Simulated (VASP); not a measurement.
# Energy of CdTe along a strain of the cell

System: CdTe (I-4m2, 2 atoms in the cell).
Method: DFT, PBE, plane waves, PAW (VASP 6.6.1).

The 6 runs differ only in the geometry, by a strain of the cell at fixed fractional positions. Against run 3, the strain is εzz = η. The structure was built on a prototype by a generator. The geometry comes from this level: r2SCAN (a point of a series of strains).

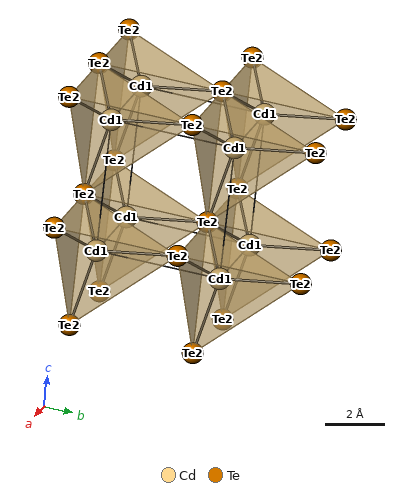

Figure 1. The structure of run 3 (polyhedral view of the reduced cell, seen slightly off an axis; polyhedra are completed across the faces of the cell; atoms are numbered from 1 in the order of the input).

**INCAR of run 3**
```
ENCUT = 520.000000
SIGMA = 0.020000
EDIFF = 1.00e-07
GGA = PE
PREC = Accurate
IBRION = -1
ISIF = 2
ISMEAR = -1
NBANDS = 16
NELM = 120
NSW = 0
LASPH = .TRUE.
LCHARG = .FALSE.
LWAVE = .FALSE.
LREAL = .FALSE.
```

**KPOINTS of run 3**
```
KPOINTS created by Atomic Simulation Environment
0
Gamma
6 6 6
0 0 0
```

**KPOINTS_OPT of run 3**
```
special points
6
Reciprocal
0.0000000000 0.0000000000 0.0000000000 1
-0.5000000000 -0.5000000000 0.0000000000 1
-0.3750000000 -0.3750000000 0.2500000000 1
-0.3750000000 0.0000000000 0.3750000000 1
0.0000000000 0.0000000000 0.5000000000 1
-0.5000000000 -0.2500000000 0.2500000000 1
```

**POSCAR of run 3**
```
Cd Te
 1.0000000000000000
     0.0000000000000000    3.2799551162000000    3.2471555649999999
     3.2799551162000000    0.0000000000000000    3.2471555649999999
     3.2799551162000000    3.2799551162000000    0.0000000000000000
 Cd  Te
   1   1
Cartesian
  0.0000000000000000  0.0000000000000000  0.0000000000000000
  1.6399775581000000  1.6399775581000000  1.6235777825000000
```

Command:
```bash
mpirun -np 1 vasp_std
```

Lattice vectors (Å) and fractional positions of run 3:
```
   0.000000    3.279955    3.247156
   3.279955    0.000000    3.247156
   3.279955    3.279955    0.000000
Cd  0.000000  0.000000  0.000000
Te  0.250000  0.250000  0.250000
```

Run 4 differs from it as follows:
```diff
-     0.0000000000000000    3.2799551162000000    3.2471555649999999
-     3.2799551162000000    0.0000000000000000    3.2471555649999999
-     3.2799551162000000    3.2799551162000000    0.0000000000000000
+    -0.0000000000000000    3.2799551161722134    3.2799551161722134
+     3.2799551161722134    0.0000000000000000    3.2799551161722134
+     3.2799551161722134    3.2799551161722134    0.0000000000000000
-  0.0000000000000000  0.0000000000000000  0.0000000000000000
-  1.6399775581000000  1.6399775581000000  1.6235777825000000
+  0.0000000000000000  0.0000000000000000 -0.0000000000000000
+  1.6399775580861065  1.6399775580861065  1.6399775580861065
```

**Results, with one run withheld**

```tsv
run	strain parameter η (%)	free energy per atom, from the lowest run given (meV)	pressure (GPa)
1	−3.0303	21.94	2.90
2	−1.0101	10.00	1.97
3	0.0000	5.81	1.54
4	1.0101	?	?
5	3.0303	0.00	0.35
6	4.0404	0.23	0.00
```

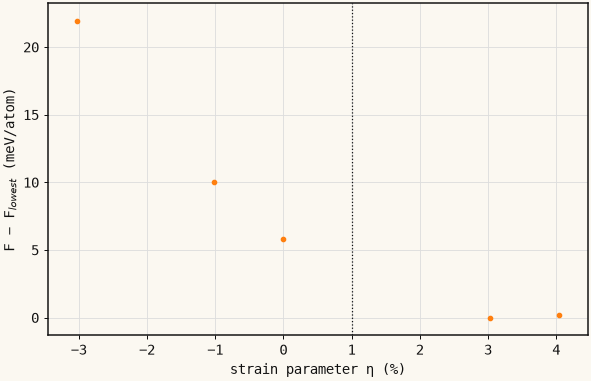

Figure 2. Free energy per atom of the runs given; the dotted line marks run 4.

Estimate the energy of run 4 from the others.

A cubic polynomial in the coordinate, fitted to the 5 runs given, misses them by under 0.01 meV per atom. With x = η − 0.6061, it reads F = 3.8448 − 2.9023 x + 0.55397 x² − 0.004488 x³ (meV per atom). At run 4 it gives 2.76 meV per atom, and the run itself gives 2.76. The fit has its minimum at η = 3.3148 %.

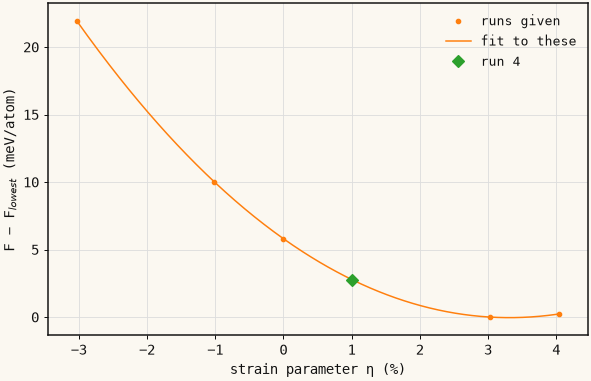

Figure 3. The fit and the withheld run.

**OSZICAR and lines of OUTCAR (run 4)**
```
N       E                     dE             d eps       ncg     rms          rms(c)
DAV:   1     0.993998466008E+02    0.99400E+02   -0.83171E+03   520   0.972E+02
DAV:   2    -0.150839201845E+01   -0.10091E+03   -0.96214E+02   592   0.235E+02
DAV:   3    -0.500163088141E+01   -0.34932E+01   -0.34883E+01   640   0.459E+01
DAV:   4    -0.503327542500E+01   -0.31645E-01   -0.31644E-01   736   0.377E+00
DAV:   5    -0.503334944574E+01   -0.74021E-04   -0.74021E-04   672   0.178E-01    0.520E+00
DAV:   6    -0.481385716618E+01    0.21949E+00   -0.37352E-01   600   0.713E+00    0.431E+00
DAV:   7    -0.479840374730E+01    0.15453E-01   -0.10344E-01   568   0.207E+00    0.168E+00
DAV:   8    -0.479937616990E+01   -0.97242E-03   -0.10326E-02   576   0.114E+00    0.452E-01
DAV:   9    -0.479971599577E+01   -0.33983E-03   -0.94845E-04   592   0.314E-01    0.102E-01
DAV:  10    -0.479977632615E+01   -0.60330E-04   -0.11052E-04   632   0.996E-02    0.548E-02
DAV:  11    -0.479981704437E+01   -0.40718E-04   -0.80546E-05   584   0.550E-02    0.373E-02
DAV:  12    -0.479981618408E+01    0.86029E-06   -0.30610E-06   640   0.133E-02    0.224E-02
DAV:  13    -0.479981597252E+01    0.21157E-06   -0.61200E-07   616   0.364E-03    0.131E-02
DAV:  14    -0.479981606813E+01   -0.95609E-07   -0.95355E-07   576   0.541E-03
   1 F= -.47998161E+01 E0= -.47998161E+01  d E =-.772421E-09
       N       E                     dE             ncg
DAV:   1     0.512355645604E+03   -0.25243E+04      192
DAV:   2    -0.132669103812E+03   -0.64502E+03      248
DAV:   3    -0.156304761448E+03   -0.23636E+02      216
DAV:   4    -0.156520760542E+03   -0.21600E+00      328
DAV:   5    -0.156521153392E+03   -0.39285E-03      232
DAV:   6    -0.156521161683E+03   -0.82904E-05      312
DAV:   7    -0.156521161799E+03   -0.11616E-06      208
DAV:   8    -0.156521161802E+03   -0.32476E-08      224
[... from OUTCAR:]
   NELECT =      18.0000    total number of electrons
 E-fermi :   2.3688
  free  energy   TOTEN  =        -4.7998160681 eV
  energy  without entropy=       -4.7998160674  energy(sigma->0) =       -4.79981607
```

Timing: 6 timed runs behind this (PBE single point; inputs of 2 atoms) took 28 to 38 s of wall time each (median 38 s), on one MPI rank of Intel Xeon Platinum 8488C. The hosts were shared with other jobs, which can slow a run.
